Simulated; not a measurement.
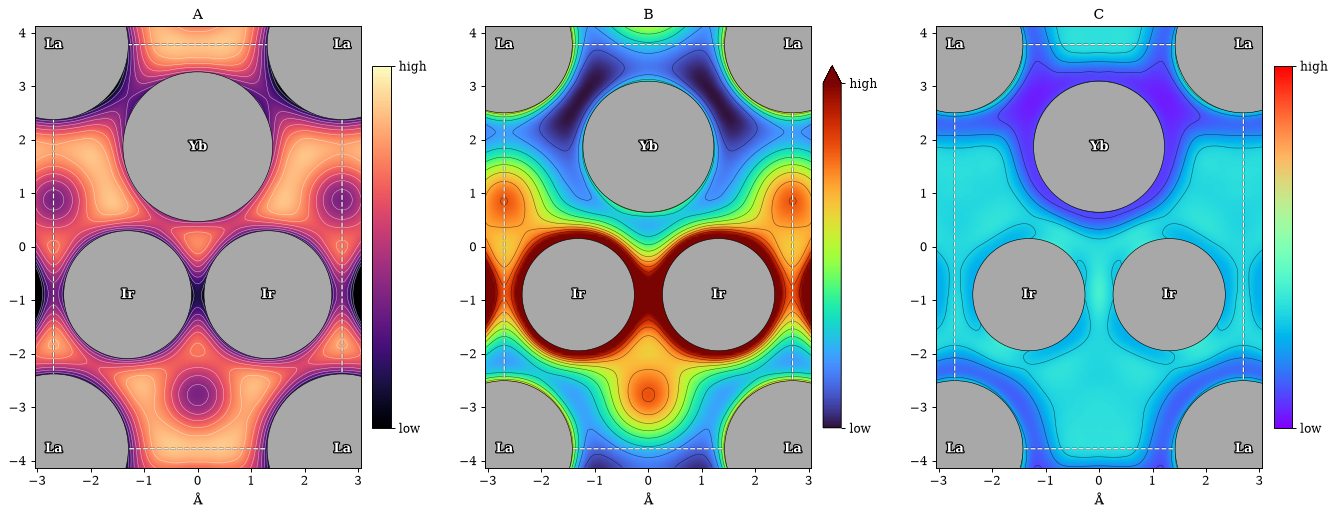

LaYb3Ir8: 3 fields on the (010) plane of the calculation cell, with unlabelled colour scales. Grey discs cover the atomic cores.

Built by placing these elements on a known structure type; no Hubbard U on the f states and no spin–orbit coupling; the program warned that a starting moment wasn't kept; spin-polarised, but the moments vanished.

Computed with DFT PBE, scalar-relativistic, plane waves, PAW.

Question: The panels show electron localisation function, electrostatic potential energy of an electron and valence pseudo-density in some order. Assign them.

Answer: Panel A: electrostatic potential energy of an electron (low next to the atoms, rising into the space between them). Panel B: valence pseudo-density. Panel C: electron localisation function. From the grid: Ir–Ir (2.62 Å): ρ is about 0.52 e/Å³ halfway; the ELF is about 0.40 at the midpoint. Yb–Ir (3.06 Å): ρ at the midpoint is about 0.21 e/Å³; the ELF is about 0.25 at the midpoint; no shared electron pair shows on this line.

The PBE cell relaxation behind this (12 atoms in its input) took 8.4 min on 8 threads of Arm Neoverse V1, with a peak memory of 2.5 GiB. Command: `dft run input.yaml --threads 8 --pin off --max-ram 14336MiB --backend cpu --events-out ev --progress --plain --runs-dir out`. The host was shared, and the program was a development build.
